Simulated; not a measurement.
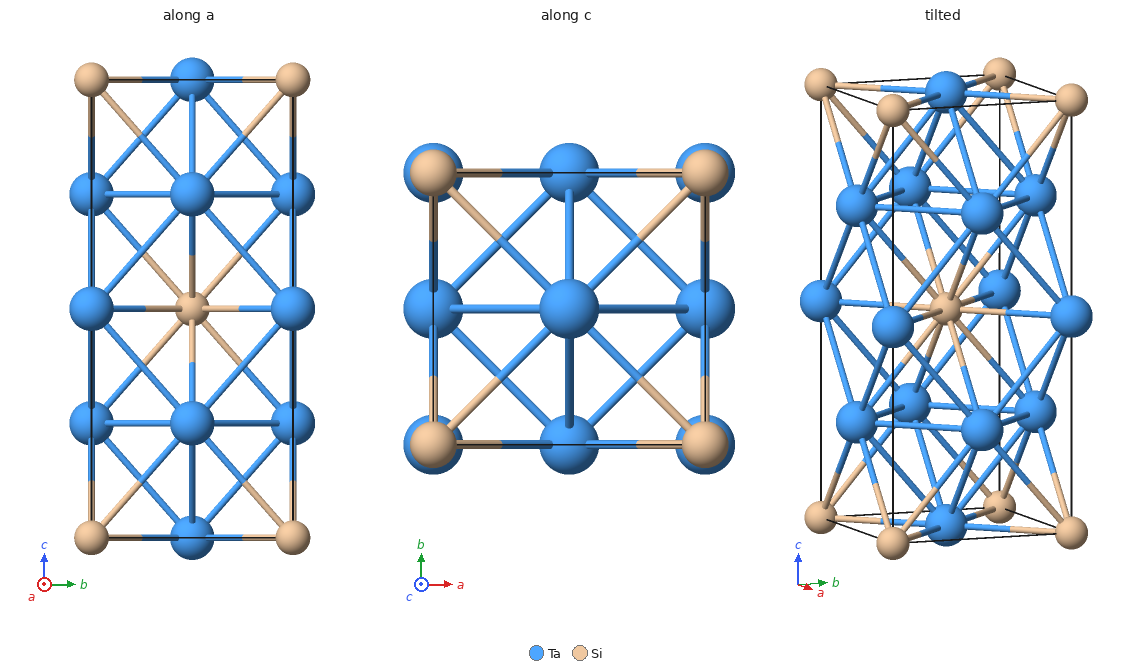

An orthographic ball-and-stick view of the structure, along the a axis, along the c axis and slightly off an axis. The lines enclose the conventional unit cell; boundary atoms appear with their images.

The cell is given by a = 3.918 Å, b = 3.918 Å, c = 8.907 Å, α = 90.00°, β = 90.00°, γ = 90.00°.

A stick is drawn for Si–Ta up to 3.65 Å, Ta–Ta up to 3.05 Å (cut-off distances).

> What ratio of elements does the structure have?

Ta$_{3}$Si. The cell holds 6 Ta, 2 Si, counting shared atoms by their share.

> Lattice type?

Body-centred tetragonal.

> Which of the 230 space groups is it?

I4/mmm (No. 139), with Ta on 2b, Ta on 4d and Si on 2a.

> Describe the environment of the Si atoms.

Each Si has twelve Ta in a distorted cuboctahedral arrangement at about 2.8 to 3.0 Å.

> How do the bonded atoms link up through the crystal?

The bonds build a three-dimensional framework.

Provenance: a textbook structure type filled with these elements (whether it is the usual form wasn't checked). The final geometry of a relaxation with the program, DFT PBE, scalar-relativistic, plane waves, PAW is shown.

Timing: the PBE cell relaxation behind this (4 atoms in its input) took 1.8 min (wall time) on one thread (processor not recorded). The program was a development build.
